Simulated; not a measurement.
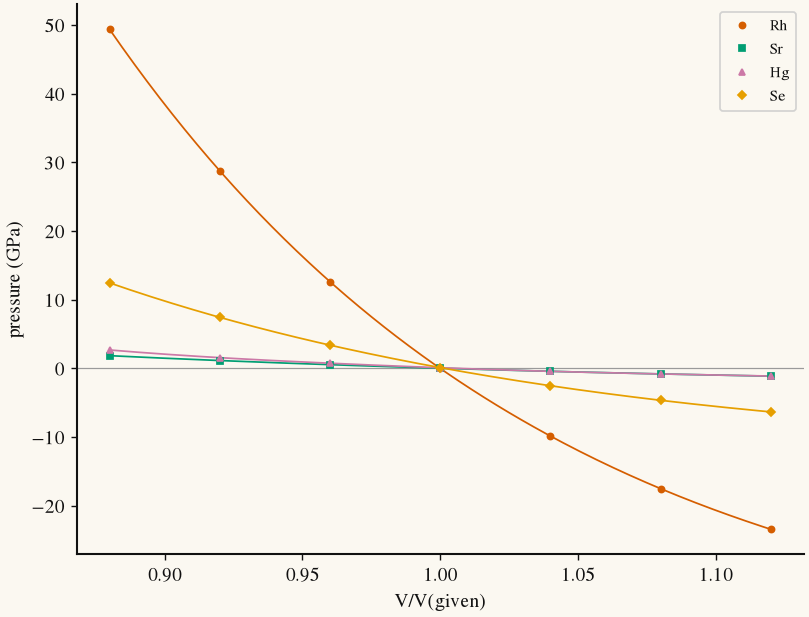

Plotted: pressure against V/V(given), with one curve for each element, for Hg, Rh, Se and Sr (all in space group P6_3/mmc (No. 194)).

Method: plane-wave DFT, scalar-relativistic PAW made under PBE with cores redone for the functional, no dispersion; the given relaxed cell is scaled uniformly, energy at zero smearing counts from the unscaled cell, pressure at the given Fermi-Dirac smearing is positive in compression. Level: r2SCAN, no spin polarisation.

- wave cutoff: 500 eV
- smearing width: 0.1 eV

Settings that differ: Rh: k mesh 15×15×4; Sr: k mesh 10×10×3; Hg: k mesh 12×12×4; Se: k mesh 11×11×5; V(given) differs: Rh 13.76 Å³/atom, Sr 57.01 Å³/atom, Hg 27.51 Å³/atom, Se 22.34 Å³/atom.

Give the values behind the plot as a table.

Rh:
| V/V(given) | pressure (GPa) |
| --- | --- |
| 0.88 | 49.36 |
| 0.92 | 28.75 |
| 0.96 | 12.61 |
| 1.00 | −0.02 |
| 1.04 | −9.87 |
| 1.08 | −17.53 |
| 1.12 | −23.45 |

Sr:
| V/V(given) | pressure (GPa) |
| --- | --- |
| 0.88 | 1.84 |
| 0.92 | 1.13 |
| 0.96 | 0.53 |
| 1.00 | 0.01 |
| 1.04 | −0.44 |
| 1.08 | −0.82 |
| 1.12 | −1.14 |

Hg:
| V/V(given) | pressure (GPa) |
| --- | --- |
| 0.88 | 2.67 |
| 0.92 | 1.55 |
| 0.96 | 0.74 |
| 1.00 | 0.08 |
| 1.04 | −0.44 |
| 1.08 | −0.82 |
| 1.12 | −1.13 |

Se:
| V/V(given) | pressure (GPa) |
| --- | --- |
| 0.88 | 12.44 |
| 0.92 | 7.42 |
| 0.96 | 3.37 |
| 1.00 | 0.10 |
| 1.04 | −2.54 |
| 1.08 | −4.66 |
| 1.12 | −6.35 |

Limits of the calculation: no dispersion: the cell expands far past the measured one (Hg).

Timing: 28 timed runs behind this (r2SCAN equation of state; inputs of 4 atoms) took 19 to 47 s of wall time each (median 32 s), on one thread of Intel Xeon Platinum 8259CL (Skylake/Cascade Lake). Launch command: `dft run input.yaml --threads 1 --pin off --max-ram 3584MiB --backend cpu --events-out ev --progress --plain --runs-dir out`. The hosts were shared, so the times are rough. The program was a development build.
